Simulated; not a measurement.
System: Rb, space group Pm-3m (No. 221).

Structure:
```yaml
crystal:
  lattice:
    - [4.62509, 0.00000, 0.00000]
    - [0.00000, 4.62509, 0.00000]
    - [0.00000, 0.00000, 4.62509]
  atoms:
    - { symbol: Rb, position: [0.00000, 0.00000, 0.00000] }
```

Input of one of the runs behind the figure:
```
crystal:
  lattice:
    - [4.5625816822, 0.0, 0.0]
    - [0.0, 4.5625816822, 0.0]
    - [0.0, 0.0, 4.5625816822]
  atoms:
    - { symbol: Rb, position: [0.0, 0.0, 0.0] }
hamiltonian:
  xc: pbe
  pseudopotentials:
    kind: paw
    paw:
      Rb: "pseudopotentials/Rb.paw"
basis:
  ecutwfc: 420
  fft_grid_basis: typed
kpoints:
  mp_grid: { grid: [11, 11, 11], shift: [0, 0, 0] }
magnetization:
  spin_polarized: false
scf:
  occupations: { method: fermi_dirac, width: 0.1 }
output:
  stress: true
```

Method: plane-wave DFT, scalar-relativistic PAW made under PBE with cores redone for the functional, no dispersion; the given relaxed cell is scaled uniformly, energy at zero smearing counts from the unscaled cell, pressure at the given Fermi-Dirac smearing is positive in compression. Level: PBE, no spin polarisation.

```csv
setting,value
wave cutoff,420 eV
smearing width,0.1 eV
k mesh,11×11×11
```

V(given) is 98.94 Å³/atom.

What does the calculation give for the energy change per atom against V/V(given)? The V/V(given) takes the values 0.88, 0.92, 0.96, 1.00, 1.04, 1.08, 1.12.

A third-order Birch–Murnaghan fit gives V0 = 98.89 Å³/atom, B0 = 2.16 GPa and B′ = 3.8. The energy change per atom is 11.71 meV at V/V(given) 0.88 and 8.07 meV at 1.12; the lowest computed point is at V/V(given) 1.00 (0.00 meV), in a single well.

| V/V(given) | energy change per atom (meV) |
| --- | --- |
| 0.88 | 11.71 |
| 0.92 | 4.83 |
| 0.96 | 1.11 |
| 1.00 | 0.00 |
| 1.04 | 1.03 |
| 1.08 | 3.82 |
| 1.12 | 8.07 |

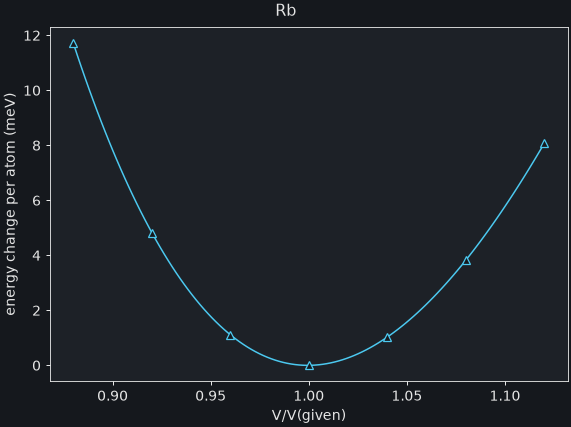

Time and hardware: 7 timed runs behind this (PBE equation of state) took 3.2 to 5 s of wall time each (median 3.4 s), on one thread (processor not recorded). The program was a development build.
